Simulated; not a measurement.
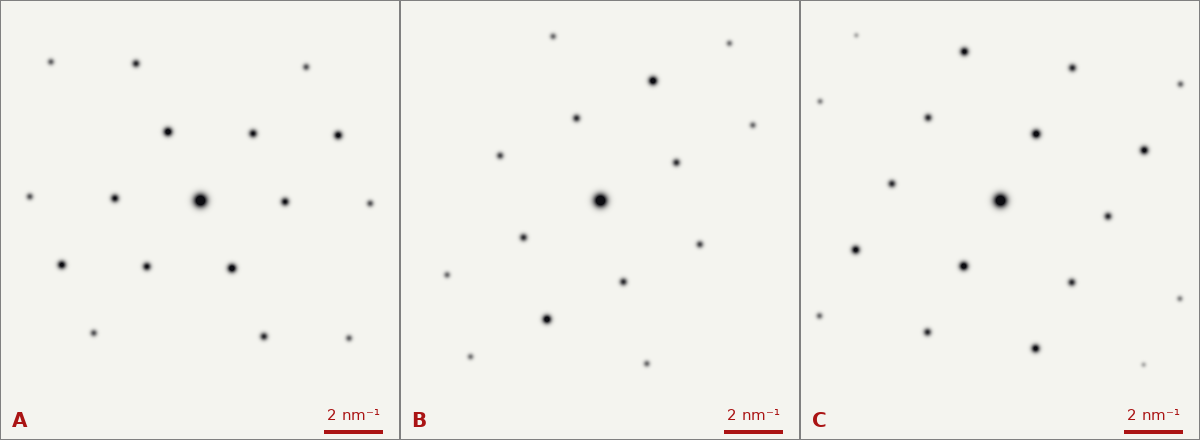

Kinematic zone-axis patterns, calculated for 120 keV electrons with B = 0.5 Å².

All three come from GaSb, space group P6_3mc (No. 186), a = 4.38 Å, c = 7.22 Å (hexagonal axes). Structure: coordinates from a relaxation with DFT PBE, scalar-relativistic, plane waves, PAW; the starting structure was generated, so it need not be a known form of this composition.

> Assign the zone axes [101], [201], [211] to A, B and C.

A is [101]: centred rectangular net of 0 1 0 at d = 3.79 Å and 1 0 -1 at d = 3.36 Å, at 63.7°. B is [211]: centred rectangular net of 0 1 -1 at d = 3.36 Å and -1 1 1 at d = 3.36 Å, at 79.9°. C is [201]: centred rectangular net of 0 1 0 at d = 3.79 Å and 1 0 -2 at d = 2.61 Å, at 69.8°.

The PBE cell relaxation behind this (4 atoms in its input) needed 3 min of wall time on one thread of Arm Neoverse V1, with a peak memory of 0.51 GiB. The host was shared with other jobs. The program was a development build.
